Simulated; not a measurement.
System: Ir.

```xyz
2
Lattice="0.0000 0.0000 2.6324 2.5819 -2.2920 1.3162 2.5819 2.2920 -1.3162" Properties=species:S:1:pos:R:3 pbc="T T T"
Ir    2.5819   -1.1460    1.9743
Ir    2.5819    1.1460    0.6581
```

Space group Cmmm (the run itself found Imma); built by placing these elements on a known structure type; computed without spin polarisation.

Method: DFT, PAW plane waves, r2SCAN.

> Predict the valence pseudo-density and electron localisation function between the atoms.

Ir–Ir (2.63 Å): ρ at the midpoint is about 0.5 e/Å³; the ELF is about 0.35 at the midpoint.

> Does the calculation give a band gap?

It is metallic or semimetallic at this level of theory: no gap opens.

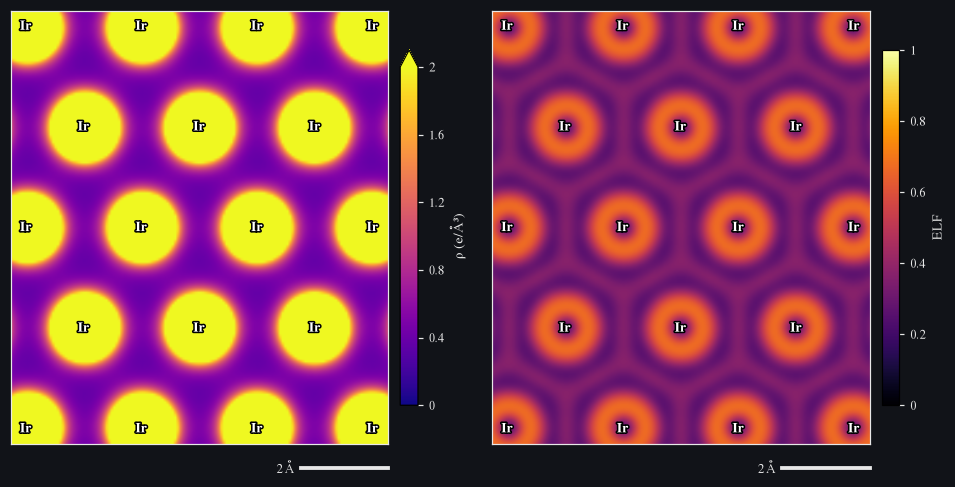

Computed valence pseudo-density and electron localisation function on the (011) plane of the calculation cell, in this order. 

The run behind this (2 atoms in its input) took 1.9 min (wall time) on 2 threads (processor not recorded). Command: `dft run input.yaml --threads 2 --pin off --max-ram 2560MiB --backend cpu --events-out ev --progress --plain --runs-dir out`. The program was a development build.
